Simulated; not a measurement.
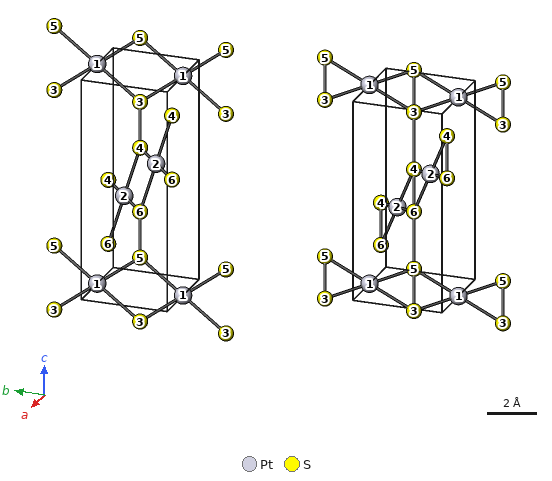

Two geometries of crystalline PtS2 (a generated structure, set up in P4_2/mmc) (coarse preliminary run), drawn at one scale. One is the start of a relaxation, the other its converged end. Style: ball-and-stick. Shown: the cell of the calculation, from a free direction.

These are results of DFT PBE, scalar-relativistic, plane waves, PAW, not measurements. Settings: plane-wave cutoff 420 eV; k-point mesh 4 × 4 × 2; occupations gaussian; smearing width 0.1 eV; no spin polarisation; cell and atoms relaxed; force threshold 0.04 eV/Å; at most 70 steps.

> Which one is relaxed?

The left one is the relaxed one. Over 11 accepted moves (12 points after the start) the energy falls by 5.994 eV per cell of the calculation. Largest force component: 9 eV/Å at the start, 0.029 eV/Å at the end. Pressure: 33.24 GPa at the start and 0.05 GPa at the end. At 1 point the geometry stayed and the basis and grid were re-selected for the new cell (energy shift of 3.1 meV per cell of the calculation at most each time). The largest moves relative to the cell, 0.38 Å, are those of S3, S4, S5 and S6. S6 goes along −c. Pt stays in place. The drawn cell changes as follows: a = b 3.882 → 3.744 Å (−3.5 %), c 8.765 → 9.681 Å (+10.5 %); the volume changes by +2.8 %. Some distances before and after: S3–S5 1.861 → 2.820 Å, S3–S4 2.522 → 2.020 Å, Pt1–S3 2.152 → 2.344 Å. Near contacts open: S3–S5 (1.86 → 2.82 Å), S4–S6 (1.86 → 2.82 Å). Bond angles that change, for instance: Pt2–S6–Pt2 128.8° → 106.0°, S4–Pt2–S4 128.8° → 106.0°, Pt2–S6–S5 115.6° → 127.0°. The space group stays P4_2/mmc (No. 131). Cost: 45 s on 1 thread of Arm Neoverse V2, on a shared host, peak memory 0.38 GiB.

Limits of the set-up: the k-point mesh may be coarse for a cell with partly filled bands; without a dispersion correction the spacing of layers or molecules that only dispersion holds together is unreliable.
